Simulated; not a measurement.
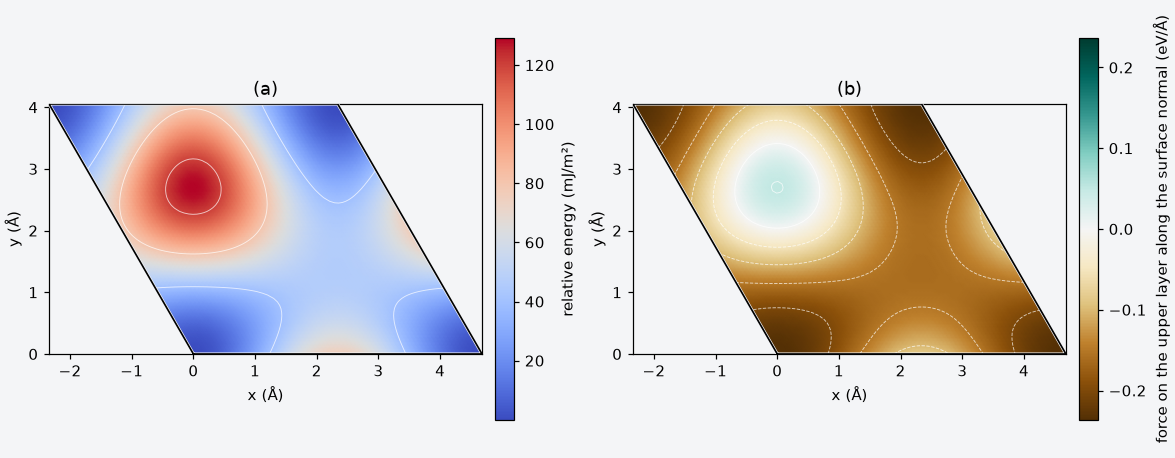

A bilayer of two CdTe sheets of the honeycomb type (4 atoms in the cell). The upper layer of a bilayer is slid over the lower one; relaxed at each slide: nothing; the origin of the map has Te4 above Cd1; the distance between the facing planes is held at 3.80 Å. Places are given modulo a cell vector. The map is drawn in real space over the plane of the slide. The grid has 9 × 9 points; 19 points were computed and 62 follow by symmetry. Energies are in mJ/m², from the lowest grid point. At a held distance the lowest stacking need not be the one that binds best once the distance relaxes. All numbers below come from an electronic-structure code, DFT PBE+D3(BJ), scalar-relativistic, plane waves, PAW. Settings: cutoff 420 eV, k-mesh 6×6×1, gaussian smearing 0.05 eV, no spin polarisation.

Panel (a) is the energy and panel (b) the computed force on the upper layer along the surface normal on the same grid.

Drawn: a smooth colour map with a few white contour lines, the outline of one cell of the plane. Between grid points the surface is interpolated.

**How does the force on the upper layer along the surface normal vary over the map, and what is it at the lowest grid point?**

It runs from −0.24 eV/Å at (0/9, 0/9) of the cell vectors to 0.05 eV/Å at (3/9, 6/9) of the cell vectors. At the lowest grid point, (0/9, 0/9) of the cell vectors, it is −0.24 eV/Å.

PAW datasets: the set soft_1.

Cost: a run of the calculation behind this (4 atoms in its input) took 5.9 min (wall time) on one thread of Intel Xeon Platinum 8488C (Sapphire Rapids). Command: `dft run input.yaml --threads 1 --pin off --max-ram 3072MiB --backend cpu --events-out ev --progress --plain --runs-dir out`. The host was shared with other jobs. The program was a development build.
